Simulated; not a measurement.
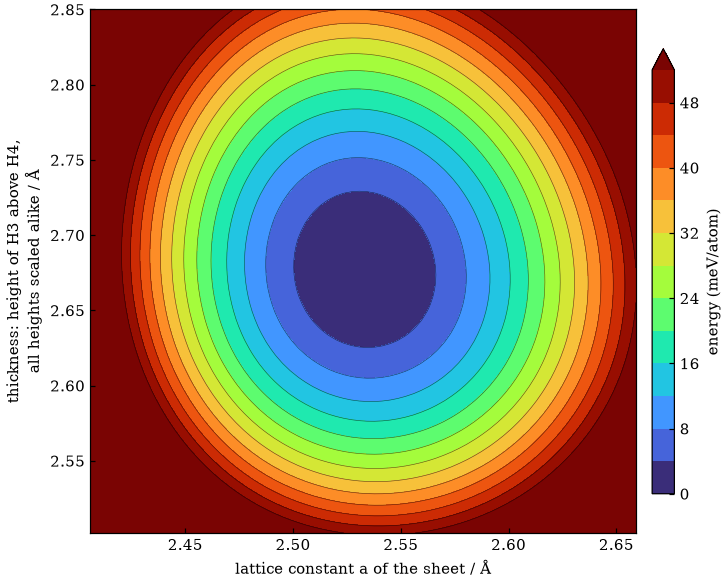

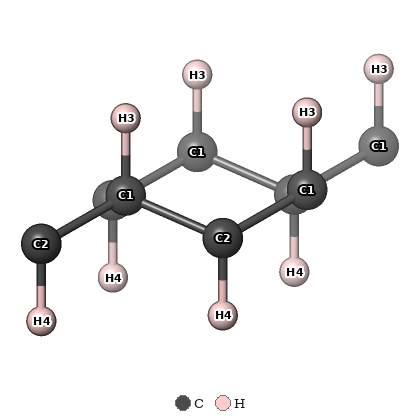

Energy landscape of a two-dimensional sheet of HC of the chair type (4 atoms in the cell). The lattice constant and the thickness of a sheet are varied, nothing relaxed. First axis: lattice constant a of the sheet (both vectors scaled alike). Second axis: thickness: height of H3 above H4, all heights scaled alike. Grid: 7 × 7 points. Points are written as (first, second). Energies are in meV/atom, from the lowest grid point. These are results of an electronic-structure code, DFT PBE+D3(BJ), scalar-relativistic, plane waves, PAW, not measurements. Settings: cutoff 420 eV, k-mesh 12×12×1, gaussian smearing 0.02 eV, no spin polarisation.

The picture shows filled contours, one colour for all values above the top of the scale. Between grid points the surface is interpolated. The second picture is the structure at the lowest point.

Q: Where are the wells?

A: The lowest grid point is at (2.533 Å, 2.676 Å). No other kind of well shows on this grid. The highest grid point, (2.406 Å, 2.502 Å), lies 127 meV/atom above the lowest. Round the minimum the two coordinates are weakly coupled (coupling 0.06 in units of the two stiffnesses).

Grid values (meV/atom):

```csv
"second ↓, first →",2.406,2.448,2.490,2.533,2.575,2.617,2.659
2.850,102,65,45,40,48,67,96
2.792,82,45,24,18,26,45,73
2.734,70,32,11,5,12,30,58
2.676,68,29,7,0,6,24,52
2.618,75,36,13,5,11,28,55
2.560,95,54,30,22,27,43,70
2.502,127,85,61,51,55,71,97
```

The input of one point:

```yaml
crystal:
  lattice:
    - [2.533, 0.0, 0.0]
    - [-1.2665, 2.1936423478, 0.0]
    - [0.0, 0.0, 32.0]
  atoms:
    - { symbol: C, position: [0.3333333333, 0.6666666667, 0.5071637281] }
    - { symbol: C, position: [0.6666666667, 0.3333333333, 0.4928362719] }
    - { symbol: H, position: [0.3333333333, 0.6666666667, 0.5418125] }
    - { symbol: H, position: [0.6666666667, 0.3333333333, 0.4581875] }
  periodic: [true, true, false]
basis:
  ecutwfc: 420
kpoints:
  mp_grid: { grid: [12, 12, 1] }
hamiltonian:
  xc: pbe
  dispersion: d3bj
scf:
  occupations: { method: gaussian, width: 0.02 }
output:
  forces: true
  stress: true
  eigenvalues: true
```

Each point was launched as `dft run input.yaml --threads 1 --pin off --max-ram 3072MiB --backend cpu --events-out ev --progress --plain --runs-dir out`. The whole map (49 points run) took 2.4 min on 1 thread of Intel(R) Xeon(R) Platinum 8375C CPU @ 2.90GHz (Ice Lake), on a shared host.
